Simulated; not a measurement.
# Rh: a changed input and its effect

System: Rh (P6₃/mmc, 2 atoms in the cell).
Method of the first run: DFT, LDA (PW92), plane waves (420 eV) with PAW, scalar-relativistic, no spin polarisation.

Text and figures count atoms from 1; the logs count them from 0 in places.

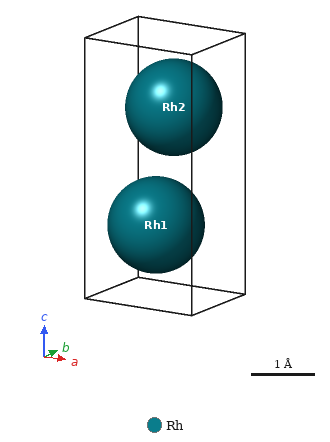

Fig. 1: The structure (spheres-only view of the cell of the calculation, seen slightly off an axis; atoms are numbered from 1 in the order of the input).

## Input file, the first run
```yaml
crystal:
  lattice:
    - [2.5965020826, 0.0, 0.0]
    - [-1.2982510413, 2.2486367646, 0.0]
    - [0.0, 0.0, 4.1890919019]
  atoms:
    - { symbol: Rh, position: [0.3333333333, 0.6666666667, 0.25] }
    - { symbol: Rh, position: [0.6666666667, 0.3333333333, 0.75] }
hamiltonian:
  xc: lda
  pseudopotentials:
    kind: paw
    paw:
      Rh: "pseudopotentials/Rh.paw"
basis:
  ecutwfc: 420
  fft_grid_basis: typed
kpoints:
  mp_grid: { grid: [15, 15, 8], shift: [0, 0, 0] }
magnetization:
  spin_polarized: false
scf:
  occupations: { method: fermi_dirac, width: 0.1 }
  lower_state_search: "off"
output:
  stress: true
  write_density: true
  write_potential: true
  elf: true
  volumetric_format: npy
```

Hardware: 2 threads of an x86-64 CPU, shared host.

## Output, shortened to warnings, some set-up lines, iterations and results (the first run)
```
Warning: [file] the record states the generating functional pbe (its physics header spells it `PBE`), which answers neither for hamiltonian.xc's functional nor for the lda family's — results may be inconsistent (PPs are generated against a specific XC)
Basis set: ecut = 420 eV, 465 PW (Γ)
Symmetry: 24 space group operations
k-points: 135 of 1800
Initial density: superposition of atomic densities (neutral atoms: chi_scale 0, normalization atom), corrected by the library's trained network
[...]
SCF iter   1: F=—  HF=-12557.074787 eV  |F-HF|=—  |Δ(HF+E_count)|=         —  Δρ=1.47e-2  dr2=2.09e-2  ethr=1.77e-3  ⟨swp⟩=4.9  Hψ=11303  notcnv=0
SCF iter   2: F=—  HF=-12557.071432 eV  |F-HF|=—  |Δ(HF+E_count)|=   3.36e-3  Δρ=7.79e-3  dr2=5.57e-3  ethr=6.15e-5  ⟨swp⟩=1.7  Hψ=4704  notcnv=0
SCF iter   3: F=—  HF=-12557.069915 eV  |F-HF|=—  |Δ(HF+E_count)|=   1.52e-3  Δρ=2.87e-4  dr2=6.31e-6  ethr=1.64e-5  ⟨swp⟩=2.0  Hψ=3923  notcnv=0
SCF iter   4: F=—  HF=-12557.069925 eV  |F-HF|=—  |Δ(HF+E_count)|=   1.01e-5  Δρ=7.24e-5  dr2=6.92e-7  ethr=1.85e-8  ⟨swp⟩=2.0  Hψ=5209  notcnv=0
SCF iter   5: F=-12557.069925 eV  HF=-12557.069925 eV  |F-HF|=4.34e-9  |Δ(HF+E_count)|=   1.07e-7  Δρ=1.18e-5  dr2=7.95e-9  ethr=2.04e-9  ⟨swp⟩=2.0  Hψ=4566  notcnv=0
SCF iter   6: F=-12557.069925 eV  HF=-12557.069925 eV  |F-HF|=2.42e-10  |Δ(HF+E_count)|=   1.87e-9  Δρ=2.06e-6  dr2=3.61e-10  ethr=2.34e-11  ⟨swp⟩=4.7  Hψ=16113  notcnv=0
SCF 1 converged in 6 iterations: F = -12557.069925 eV  dr2 = 3.61e-10
SCF converged after 6 iterations
Free energy (F): -12557.069925 eV
Harris-Foulkes:  -12557.069925 eV  (|F-HF|=2.42e-10)
Internal energy: -12556.980768 eV  (E = F + TS)
E sigma→0 (E₀):  -12557.025346 eV
Entropy (-TS):   -0.089157 eV (-44.578 meV/atom)
Fermi energy:    25.754076 eV
--- Per-component energies (eV) ---
  E_band       = -74.061452
  E_kinetic    = 1156.747627
  E_local      = -2850.410896  (includes V_loc(G=0)·N_el)
  E_nonlocal   = 721.215217
  E_hartree    = 1004.259747
  E_xc         = -445.054506
  E_vxc        = -561.340563  (∫ρ·V_xc dr)
  E_paw        = -6928.295895  (= ΣΔE_a)
  E_vpaw       = -548.793473  (= ΣTr[D̂ρ^β])
  E_aug_tail   = 0.001533  (compensation charges beyond the density's cutoff)
  E_ewald      = -5216.688560
  E_core_change = 1.244964  (= ΣΔE_core)
  E_smearing   = -0.089157  (= −TS)
  E_closure    = -0.000000  (closes the sum)
  Σ components = -12557.069925   (vs F -12557.069925, Δ=0.00e0)
--- Stress (GPa, compression-positive) ---
       31.903582       0.000000      -0.000000
       -0.000000      31.903582      -0.000000
       -0.000000      -0.000000      32.338505
  P = ⅓ Tr σ = 32.0486 GPa (320.486 kbar)
```

For the second run the input was changed thus:
```diff
-    - [2.5965020826, 0.0, 0.0]
-    - [-1.2982510413, 2.2486367646, 0.0]
-    - [0.0, 0.0, 4.1890919019]
+    - [2.558312681, 0.0, 0.0]
+    - [-1.2791563405, 2.2155637726, 0.0]
+    - [0.0, 0.0, 4.1274786592]
```

Predict how the results change.

With the same functional and potentials, the second run lies 142.8 meV per atom higher. The pressure goes from 32.05 to 54.96 GPa. The volume per atom goes from 12.23 to 11.70 Å³. The cell is scaled evenly with the atoms at fixed fractional positions, so −ΔP/Δ ln V estimates the bulk modulus midway between the two volumes: about 520 GPa. The number of SCF iterations is the same. The plane waves at Γ go from 465 to 463.

## Output, shortened to warnings, some set-up lines, iterations and results (the second run)
```
Warning: [file] the record states the generating functional pbe (its physics header spells it `PBE`), which answers neither for hamiltonian.xc's functional nor for the lda family's — results may be inconsistent (PPs are generated against a specific XC)
Basis set: ecut = 420 eV, 463 PW (Γ)
Symmetry: 24 space group operations
k-points: 135 of 1800
Initial density: superposition of atomic densities (neutral atoms: chi_scale 0, normalization atom), corrected by the library's trained network
[...]
SCF iter   1: F=—  HF=-12556.789033 eV  |F-HF|=—  |Δ(HF+E_count)|=         —  Δρ=1.54e-2  dr2=2.03e-2  ethr=1.77e-3  ⟨swp⟩=4.9  Hψ=11406  notcnv=0
SCF iter   2: F=—  HF=-12556.785549 eV  |F-HF|=—  |Δ(HF+E_count)|=   3.48e-3  Δρ=8.14e-3  dr2=5.33e-3  ethr=5.96e-5  ⟨swp⟩=1.7  Hψ=4694  notcnv=0
SCF iter   3: F=—  HF=-12556.784232 eV  |F-HF|=—  |Δ(HF+E_count)|=   1.32e-3  Δρ=3.14e-4  dr2=7.23e-6  ethr=1.57e-5  ⟨swp⟩=2.0  Hψ=3953  notcnv=0
SCF iter   4: F=—  HF=-12556.784245 eV  |F-HF|=—  |Δ(HF+E_count)|=   1.24e-5  Δρ=7.77e-5  dr2=7.81e-7  ethr=2.13e-8  ⟨swp⟩=2.0  Hψ=5221  notcnv=0
SCF iter   5: F=-12556.784245 eV  HF=-12556.784245 eV  |F-HF|=4.34e-9  |Δ(HF+E_count)|=   7.26e-8  Δρ=1.18e-5  dr2=7.64e-9  ethr=2.30e-9  ⟨swp⟩=2.0  Hψ=4598  notcnv=0
SCF iter   6: F=-12556.784245 eV  HF=-12556.784245 eV  |F-HF|=1.78e-10  |Δ(HF+E_count)|=   2.17e-9  Δρ=1.73e-6  dr2=2.66e-10  ethr=2.25e-11  ⟨swp⟩=4.7  Hψ=16844  notcnv=0
SCF 1 converged in 6 iterations: F = -12556.784245 eV  dr2 = 2.66e-10
SCF converged after 6 iterations
Free energy (F): -12556.784245 eV
Harris-Foulkes:  -12556.784245 eV  (|F-HF|=1.78e-10)
Internal energy: -12556.701228 eV  (E = F + TS)
E sigma→0 (E₀):  -12556.742737 eV
Entropy (-TS):   -0.083017 eV (-41.508 meV/atom)
Fermi energy:    27.232868 eV
--- Per-component energies (eV) ---
  E_band       = -30.838775
  E_kinetic    = 1161.259011
  E_local      = -2741.075637  (includes V_loc(G=0)·N_el)
  E_nonlocal   = 721.846440
  E_hartree    = 969.934401
  E_xc         = -446.609962
  E_vxc        = -563.385612  (∫ρ·V_xc dr)
  E_paw        = -6928.740934  (= ΣΔE_a)
  E_vpaw       = -549.352866  (= ΣTr[D̂ρ^β])
  E_aug_tail   = 0.001553  (compensation charges beyond the density's cutoff)
  E_ewald      = -5294.561064
  E_core_change = 1.244964  (= ΣΔE_core)
  E_smearing   = -0.083017  (= −TS)
  E_closure    = -0.000000  (closes the sum)
  Σ components = -12556.784245   (vs F -12556.784245, Δ=0.00e0)
--- Stress (GPa, compression-positive) ---
       54.610614      -0.000000       0.000000
       -0.000000      54.610614       0.000000
        0.000000       0.000000      55.659783
  P = ⅓ Tr σ = 54.9603 GPa (549.603 kbar)
```

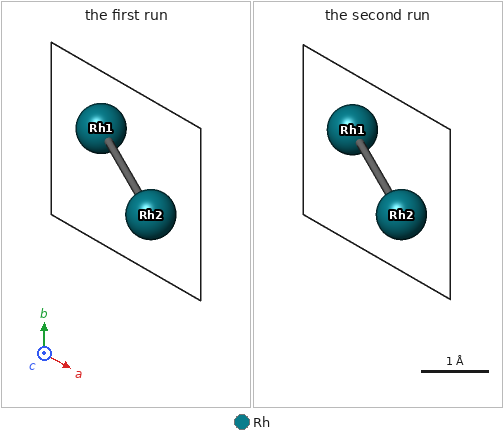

Fig. 2: The two input geometries at one scale (ball-and-stick view of the cell of the calculation, along the c axis). The atoms keep their places relative to the cell (all moves are under 0.005 Å). The volume changes by −4.3 %, with a = b 2.597 → 2.558 Å (−1.5 %), c 4.189 → 4.127 Å (−1.5 %). Among the contacts that change: Rh1–Rh1 2.597 → 2.558 Å, Rh1–Rh2 2.576 → 2.538 Å.

## The two runs side by side

| quantity | the first run | the second run |
| --- | --- | --- |
| outcome | converged | converged |
| free energy per atom (eV) | −6278.5350 | −6278.3921 |
| energy per atom, smearing taken to zero (eV) | −6278.5127 | −6278.3714 |
| pressure (GPa) | 32.05 | 54.96 |
| volume per atom (Å³) | 12.23 | 11.70 |
| SCF iterations | 6 | 6 |
| irreducible k-points | 135 | 135 |
| plane waves at Γ | 465 | 463 |
| wall time (shared host) | 1.7 s | 1.6 s |

For both runs: Warnings: the PAW datasets were made with another functional. For the first run: The cell is under a pressure of 32 GPa at this level, so it is not at its volume of zero pressure. For the second run: The cell is under a pressure of 55 GPa at this level, so it is not at its volume of zero pressure.
